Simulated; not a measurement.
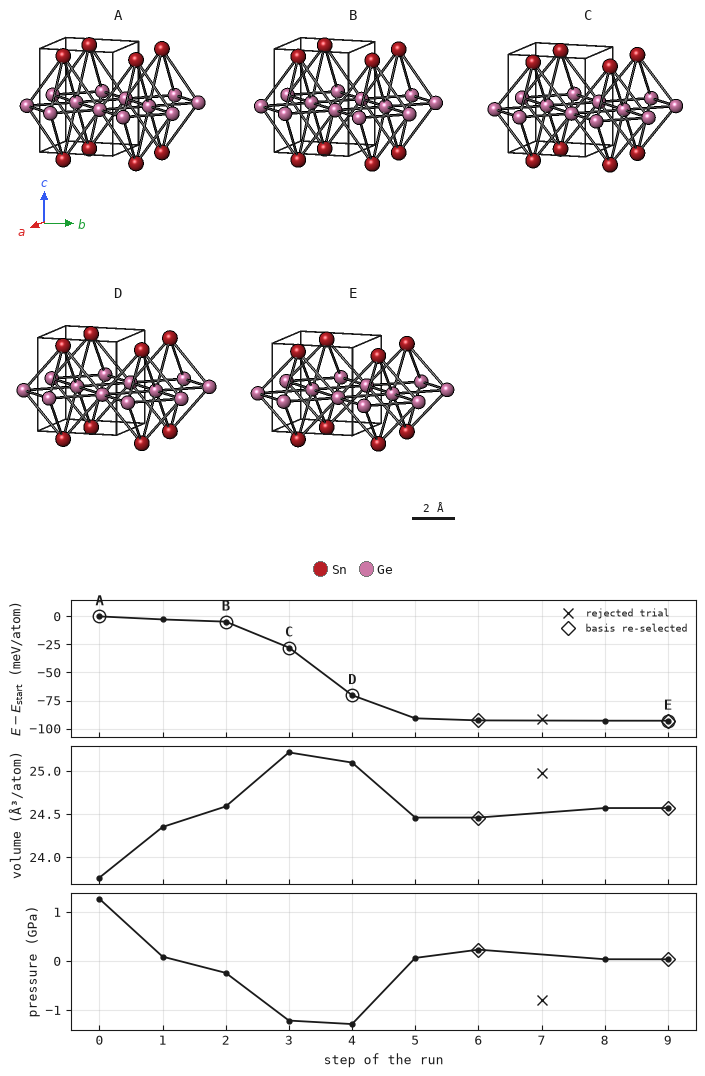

Frames of a relaxation of a crystal of SnGe$_{2}$ (a generated structure, set up in P4/mmm) (coarse preliminary run), marked on the history of the run. A ball-and-stick model of the cell of the calculation, repeated 2 × 2 × 1 with one cell outlined, seen slightly off an axis.

Level of theory: DFT PBE, scalar-relativistic, plane waves, PAW. Settings: plane-wave cutoff 420 eV; k-point mesh 4 × 4 × 4; occupations gaussian; smearing width 0.1 eV; no spin polarisation; cell and atoms relaxed; force threshold 0.04 eV/Å; at most 70 steps.

### What happens along the run?

Over 6 accepted moves (9 points after the start) the energy falls by 93.0 meV per atom. All forces vanish by symmetry, so only the cell relaxes. The pressure goes from 1.27 to 0.04 GPa. The line search rejected the trial step at point 7 of the run, counted from 0. The SCF was repeated twice at an unchanged geometry on a basis and grid sized afresh for the cell, which shifted the energy by 1.9 meV per atom at most. No atom moves by more than 0.005 Å relative to the cell. The volume changes by +3.4 %, with a = b 3.746 → 4.135 Å (+10.4 %), c 5.080 → 4.311 Å (−15.1 %). Some distances before and after: Ge–Ge 2.649 → 2.924 Å, Ge–Sn 3.156 → 2.987 Å. The space group stays P4/mmm (No. 123). Energy changes below include the shifts from bases selected anew. From step 0 to 2: volume +3.5 %, energy −4.7 meV per atom. From step 2 to 3: volume +2.5 %, energy −23.1 meV per atom. From step 3 to 4: volume −0.5 %, energy −42.4 meV per atom. From step 4 to 9: volume −2.1 %, energy −22.8 meV per atom.

```tsv
step	E − E(0), meV/atom	pressure, GPa	volume, Å³/atom	note
0	0.00	1.27	23.764	
1	-2.71	0.09	24.351	
2	-4.69	-0.24	24.589	
3	-27.79	-1.21	25.215	
4	-70.21	-1.28	25.097	
5	-90.84	0.06	24.460	
6	-92.70	0.23	24.460	same geometry, new basis
7	-91.78	-0.79	24.972	rejected
8	-92.96	0.04	24.570	
9	-92.99	0.04	24.570	same geometry, new basis
```

Limits of the set-up: the k-point mesh may be coarse for a cell with partly filled bands.

Run time: the PBE cell relaxation behind this (3 atoms in its input) took 38 s of wall time on one thread of Intel Xeon at 2.5 GHz (Skylake/Cascade Lake), with a peak memory of 0.39 GiB. Command: `dft run input.yaml --threads 1 --pin off --max-ram 2560MiB --backend cpu --events-out ev --progress --plain --runs-dir out`. The host was shared with other jobs. The program was a development build.
